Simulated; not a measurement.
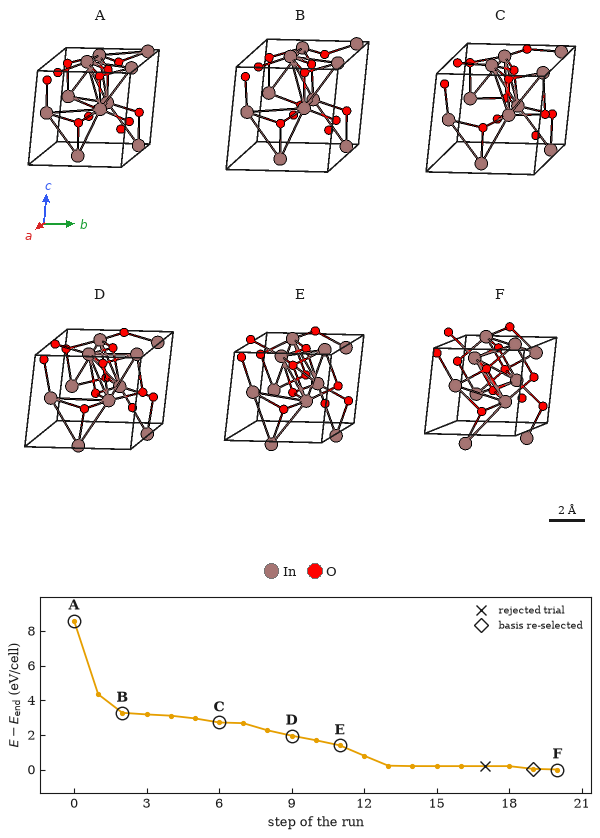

Frames of a relaxation of crystalline In$_{2}$O$_{3}$ (built on the Al2S3-9 type type), marked on the history of the run. A ball-and-stick model of the conventional cell (2 times the calculation's cell), seen slightly off an axis. Lengths and directions refer to the drawn axes.

Method: DFT, PBEsol, plane waves, PAW. Settings: plane-wave cutoff 420 eV; k-point mesh 6 × 6 × 4; occupations fermi dirac; smearing width 0.03 eV; no spin polarisation; cell and atoms relaxed; force threshold 0.01 eV/Å; at most 120 steps.

What happens along the run?

The run was cut off at its time limit before it had confirmed the relaxation, so the last structure need not be the relaxed one. After 18 accepted moves (20 points after the start) the energy has fallen by 8.593 eV per cell of the calculation. Largest force component: 3.6 eV/Å at the start, 0.0089 eV/Å at the end. The pressure goes from 57.39 to 0.57 GPa. The line search rejected the trial step at point 17 of the run, counted from 0. At 1 point the geometry stayed and the basis and grid were re-selected for the new cell (energy shift of 0.159 eV per cell of the calculation at most each time). The largest moves relative to the cell, 1.30 Å, are those of O atoms. Largest moves by element: O 1.30 Å, In 1.00 Å. Cell: a 9.430 → 10.654 Å (+13.0 %), b 5.413 → 5.268 Å (−2.7 %), c 5.886 → 5.457 Å (−7.3 %), β 121.4° → 119.9°. Volume +3.6 %. Some distances before and after: In–O 4.438 → 2.157 Å, In–O 3.775 → 2.157 Å, In–O 3.164 → 2.187 Å, In–O 3.110 → 2.235 Å. Among the angles between lasting bonds that change: In–O–In 114.6° → 95.6°, In–O–In 109.4° → 95.6°, In–O–In 112.5° → 122.2°. The space group (tolerance 0.01 Å) goes from Cc (No. 9) to C2/c (No. 15). From step 0 to 2: O atoms move most (0.09 Å), volume +26.4 %, energy −5.321 eV per cell of the calculation. From step 2 to 6: O atoms move most (0.57 Å), volume +0.5 %, energy −0.558 eV per cell of the calculation. From step 6 to 9: In atoms move most (0.38 Å), volume −3.5 %, energy −0.762 eV per cell of the calculation. From step 9 to 11: O atoms move most (0.34 Å), volume −8.6 %, energy −0.560 eV per cell of the calculation. From step 11 to 20: O atoms move most (0.40 Å), volume −7.5 %, energy −1.393 eV per cell of the calculation.

```tsv
step	E − E(0), meV/atom	largest force component, eV/Å	pressure, GPa	volume, Å³/atom	note
0	0.00	3.5672	57.39	12.817	
1	-424.95	1.0334	20.33	14.540	
2	-532.06	0.2510	4.26	16.205	
3	-541.41	0.2096	-0.73	16.914	
4	-548.68	0.3371	-1.77	16.937	
5	-564.41	0.6710	-2.85	16.712	
6	-587.86	0.9233	-2.10	16.284	
7	-591.88	1.2299	4.13	15.589	
8	-632.98	0.4851	-2.10	16.018	
9	-664.03	0.2565	-1.70	15.710	
10	-690.37	0.1441	-1.78	15.091	
11	-720.05	0.3762	-0.15	14.352	
12	-779.57	0.6893	-1.66	13.696	
13	-837.24	0.1213	1.79	12.991	
14	-839.64	0.0807	0.01	13.132	
15	-839.84	0.0119	0.00	13.130	
16	-839.85	0.0010	0.01	13.130	
17	-839.54	0.0881	0.07	13.134	rejected
18	-839.84	0.0009	-0.01	13.131	
19	-855.70	0.0054	1.37	13.131	same geometry, new basis
20	-859.30	0.0089	0.57	13.282
```

Cost: the PBEsol relaxation behind this (10 atoms in its input) was stopped at its time limit after 5.8 min of wall time on 4 threads of Intel Xeon at 2.5 GHz (Skylake/Cascade Lake), with a peak memory of 0.64 GiB. Command: `dft run input.yaml --threads 4 --pin off --max-ram 4608MiB --backend cpu --events-out ev --progress --plain --runs-dir out`. The host was shared, so the time is rough. The program was a development build.
